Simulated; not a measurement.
A series of calculations on Al32F

## 1. Relaxation

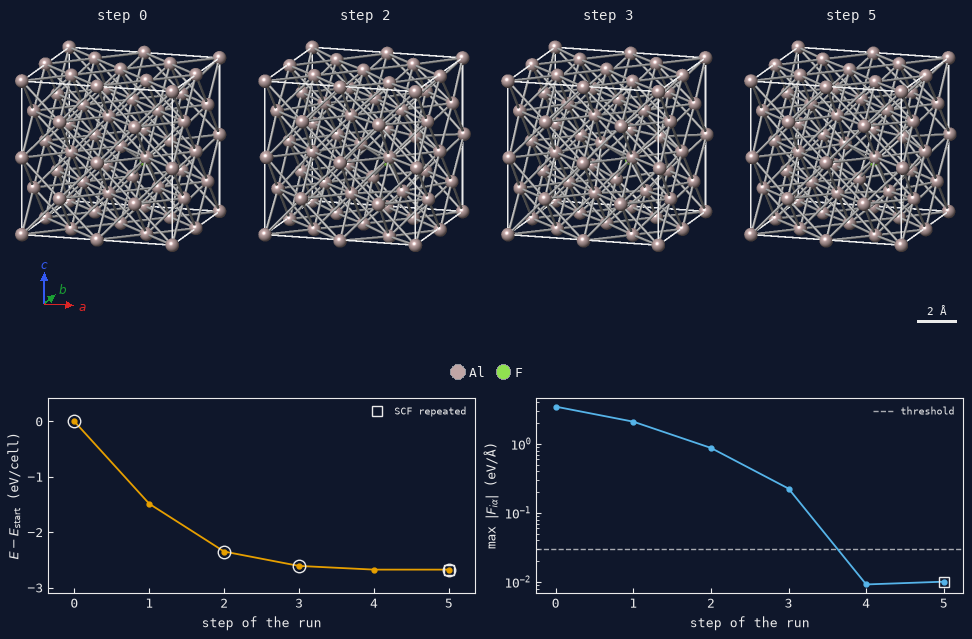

Frames of a relaxation of a defect cell of composition Al$_{32}$F, marked on the history of the run. A ball-and-stick model of the cell of the calculation (origin shifted), seen slightly off an axis.

It is an interstitial F in fcc Al. The run prepares an end point of a later path (interstitial hop) calculation, from a guessed geometry.

Method: DFT PBE, scalar-relativistic, plane waves, PAW. Settings: plane-wave cutoff 420 eV; k-point mesh 2 × 2 × 2; occupations gaussian; smearing width 0.15 eV; no spin polarisation; atoms relaxed in a fixed cell; force threshold 0.03 eV/Å; at most 60 steps.

Describe the path.

Answer. After 4 accepted moves (5 points after the start) the energy has fallen by 2.673 eV per cell of the calculation. The largest force component goes from 3.5 to 0.01 eV/Å. 1 step only repeated the SCF at the same geometry. The largest moves, 0.31 Å, are those of Al atoms. By element the largest moves are Al 0.31 Å, F 0.06 Å. The cell stays as it was. Some distances before and after: Al–F 1.695 → 2.053 Å, Al–F 1.763 → 2.057 Å, Al–F 1.803 → 2.063 Å, Al–Al 2.864 → 2.702 Å. Bond angles that change, for instance: Al–F–Al 112.1° → 109.9°, Al–F–Al 107.1° → 109.2°. From step 0 to 2: an Al atom moves most (0.30 Å), energy −2.348 eV per cell of the calculation. From step 2 to 3: an Al atom moves most (0.20 Å), energy −0.259 eV per cell of the calculation. From step 3 to 5: the F atom moves most (0.15 Å), energy −66.6 meV per cell of the calculation.

Limits of the set-up: the cell has an odd number of electrons but was run without spin polarisation; the k-point mesh is coarse for a cell with partly filled bands; the periodic images lie only 8.1 Å apart, so the values are limited by the cell's size.

## 2. Relaxation

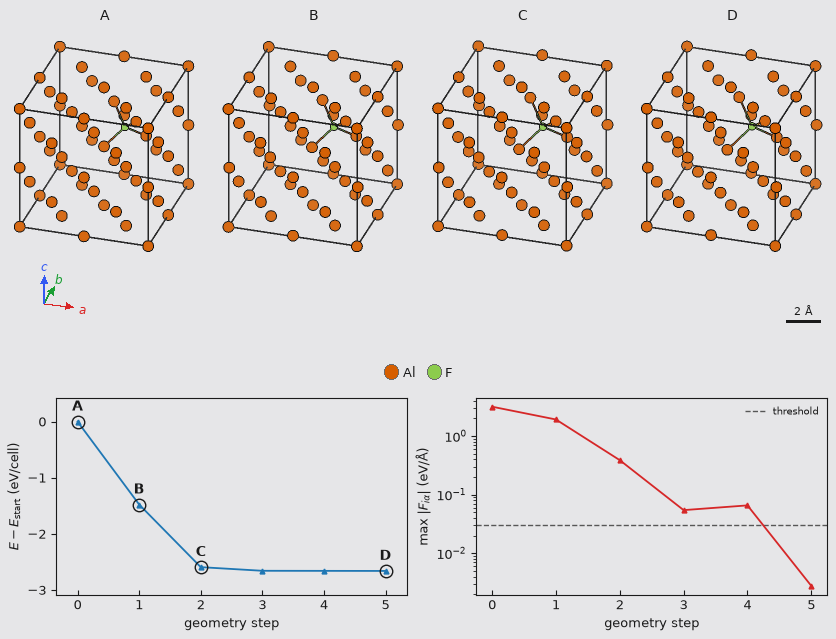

Frames of a relaxation of a defect cell of composition Al$_{32}$F, marked on the history of the run. A ball-and-stick model of the cell of the calculation (origin shifted), seen from a free direction.

It is an interstitial F in fcc Al. The run prepares an end point of a later path (interstitial hop) calculation, from a guessed geometry.

All numbers below come from DFT PBE, scalar-relativistic, plane waves, PAW. Set-up: plane-wave cutoff 420 eV; k-point mesh 2 × 2 × 2; occupations gaussian; smearing width 0.15 eV; no spin polarisation; atoms relaxed in a fixed cell; force threshold 0.03 eV/Å; at most 60 steps.

Question: Describe the path.

Answer: After 5 geometry steps the energy has fallen by 2.660 eV per cell of the calculation. Largest force component: 3.2 eV/Å at the start, 0.0028 eV/Å at the end. The largest moves, 0.30 Å, are those of Al atoms. By element the largest moves are Al 0.30 Å, F 0.05 Å. The cell stays as it was. Near-neighbour distances that change, for instance: Al–F 1.724 → 2.055 Å, Al–F 1.775 → 2.057 Å. Bond angles that change, for instance: Al–F–Al 112.3° → 109.6°, Al–F–Al 106.8° → 109.4°. From step 0 to 1: an Al atom moves most (0.10 Å), energy −1.477 eV per cell of the calculation. From step 1 to 2: Al atoms move most (0.17 Å), energy −1.115 eV per cell of the calculation. From step 2 to 5: Al atoms move most (0.06 Å), energy −67.7 meV per cell of the calculation.

```json
{"step": "0", "E − E(0), meV/atom": "0.00", "largest force component, eV/Å": "3.1731"}
{"step": "1", "E − E(0), meV/atom": "-44.76", "largest force component, eV/Å": "1.9201"}
{"step": "2", "E − E(0), meV/atom": "-78.55", "largest force component, eV/Å": "0.3879"}
{"step": "3", "E − E(0), meV/atom": "-80.51", "largest force component, eV/Å": "0.0544"}
{"step": "4", "E − E(0), meV/atom": "-80.56", "largest force component, eV/Å": "0.0656"}
{"step": "5", "E − E(0), meV/atom": "-80.60", "largest force component, eV/Å": "0.0028"}
```

Limits of the set-up: the cell has an odd number of electrons but was run without spin polarisation; the k-point mesh is coarse for a cell with partly filled bands; the periodic images lie only 8.1 Å apart, so the values are limited by the cell's size.

## 3. Path

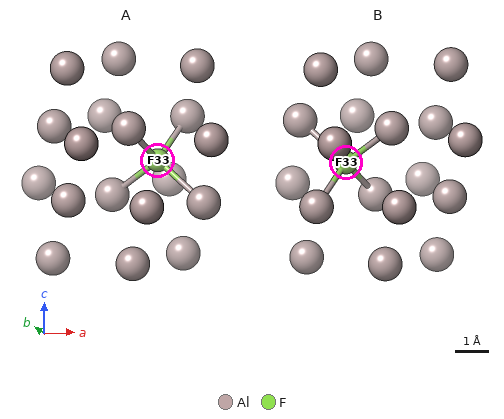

The two relaxed end points of a path for Al with an interstitial F (33 atoms in the cell). A ball-and-stick model of the atoms within 4.0 Å of the middle of the path, seen slightly off an axis. The moving atom is ringed, with any periodic copies. Bonds to atoms that aren't drawn are left out.

Computed with DFT PBE, scalar-relativistic, plane waves, PAW.

Run with plane-wave cutoff 420 eV; k-point mesh 2 × 2 × 2; Gaussian smearing 0.15 eV; 3 movable images; climbing image; force threshold 0.05 eV/Å; iteration limit 75; starting path by straight interpolation.

Predict the minimum-energy path and its barrier.

The barrier is about 0.32 eV in both directions, with image 2 at the top; the ends have the same energy. The F atom travels furthest, 2.02 Å from end to end, along −a, on a straight line. At the highest image its nearest neighbour (Al) is 1.83 Å away, against 2.05 Å at the start, and the surrounding atoms stand up to 0.15 Å off the mean of their end positions. The band converged in 5 iterations, with a climbing image at the top.

Energies of the converged images:

```csv
image,path (Å),E (eV)
0,0.00,0.000
1,0.57,0.166
2,1.14,0.317
3,1.71,0.164
4,2.28,0.000
```

The geometry at the top of the path:

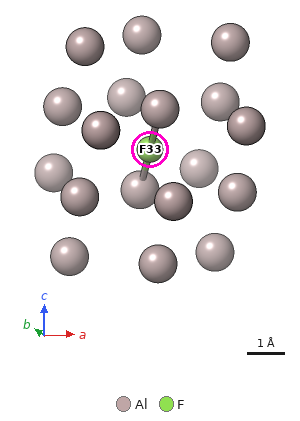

Limits of the set-up: the cell has an odd number of electrons but was run without spin polarisation; the k-point mesh is coarse for a cell with partly filled bands; the periodic images lie only 8.1 Å apart, so the values are limited by the cell's size.

Wall time of the runs with 33 atoms in the input: PBE relaxation (2 runs), 46 to 61 s each; PBE path search, 7.7 min. They ran on 2 threads of Intel Xeon Platinum 8375C (Ice Lake). Launch command: `dft run input.yaml --threads 2 --pin off --max-ram 5120MiB --backend cpu --events-out ev --progress --plain --runs-dir out`. Each time covers all that its run computed. The hosts were shared with other jobs. The program was a development build.
